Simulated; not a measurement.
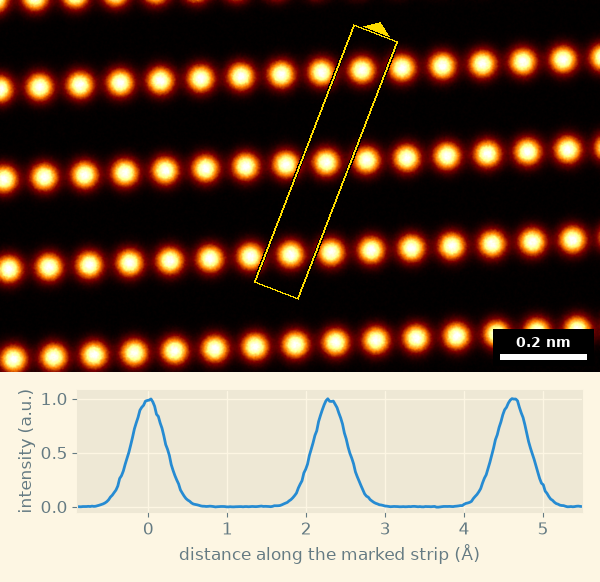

Z-contrast image of Ta (Fm-3m, No. 225) along [210]. Simulation: incoherent imaging, intensity Z^1.7 per atom, probe width 0.50 Å, thin sample. Shot noise was added. Structure used: coordinates from a relaxation with DFT r2SCAN, scalar-relativistic, plane waves, PAW; the starting structure was generated, so it need not be a known form of this composition.

```yaml
crystal:
  lattice:
    - [4.20791, 0.00000, 0.00000]
    - [0.00000, 4.20791, 0.00000]
    - [0.00000, 0.00000, 4.20791]
  atoms:
    - { symbol: Ta, position: [0.00000, 0.00000, 0.00000] }
    - { symbol: Ta, position: [0.00000, 0.50000, 0.50000] }
    - { symbol: Ta, position: [0.50000, 0.00000, 0.50000] }
    - { symbol: Ta, position: [0.50000, 0.50000, 0.00000] }
```

The curve is the intensity along the marked strip, in the direction of its arrowhead, with zero distance at the first column. Brightness is counted from the darkest point of the image.

**Assign the peaks of the line profile.**

```csv
position (Å),atoms per repeat along the beam,height (% of the highest)
0.0,1 Ta,100
2.3,1 Ta,100
4.6,1 Ta,100
```

Timing: the r2SCAN cell relaxation behind this took 35 s (wall time) on one thread (processor not recorded). The program was a development build.
